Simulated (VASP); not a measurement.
## Electronic structure of ZnSe in real space

```yaml
crystal:
  lattice:
    - [5.44000, 0.00000, 0.00000]
    - [0.00000, 5.44000, 0.00000]
    - [0.00000, 0.00000, 5.44000]
  atoms:
    - { symbol: Zn, position: [0.00000, 0.00000, 0.00000] }
    - { symbol: Zn, position: [0.50000, 0.50000, 0.00000] }
    - { symbol: Zn, position: [0.50000, 0.00000, 0.50000] }
    - { symbol: Zn, position: [0.00000, 0.50000, 0.50000] }
    - { symbol: Se, position: [0.50000, 0.00000, 0.00000] }
    - { symbol: Se, position: [0.00000, 0.50000, 0.00000] }
    - { symbol: Se, position: [0.00000, 0.00000, 0.50000] }
    - { symbol: Se, position: [0.50000, 0.50000, 0.50000] }
```

Space group Fm-3m; a generated structure, not necessarily the stable one; computed pressure about −2 GPa in this cell.

Method: VASP, Kohn-Sham DFT of a periodic cell, PBE, VASP PAW PBE potentials, recommended.

Core electrons are frozen (PAW), and the valence fields are smoothed inside the atomic spheres.

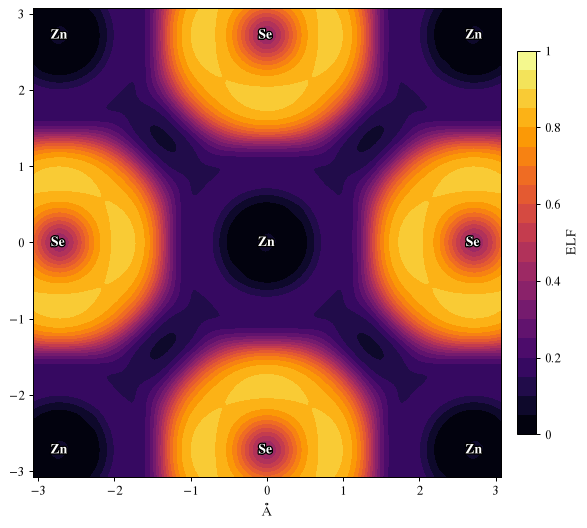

Figure 1. Electron localisation function on the (100) plane of the conventional cell.

What do the fields say about this system?

- The plane passes through Zn and Se nuclei.
- Zn–Se (2.72 Å): the ELF is about 0.50 at the midpoint and 0.20 at its lowest between the atoms.

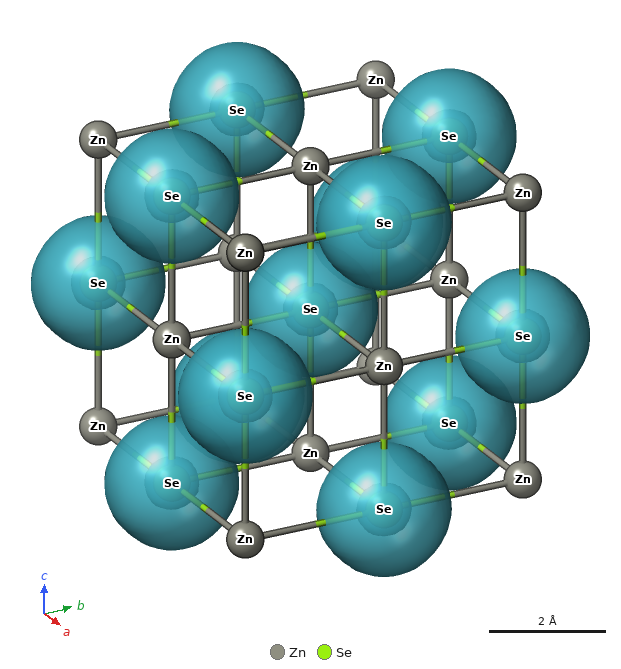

Figure 2. Isosurface of the ELF at 0.75 (cyan), seen at an oblique angle. Core shells and regions of very low density are left out. Sticks mark near contacts.

Describe the localisation domains.

At this value the surface marks out four regions wrapped around Se (the valence shell of each), counted in one cell of 8 atoms. Any copies at cell faces, edges or corners count once.

Run time: the PBE single point behind this (2 atoms in its input) took 19 s (wall time) on one MPI rank of Intel Xeon Platinum 8488C (Sapphire Rapids). Launch command: `mpirun -np 1 vasp_std > vasp.out`. The host was shared with other jobs.
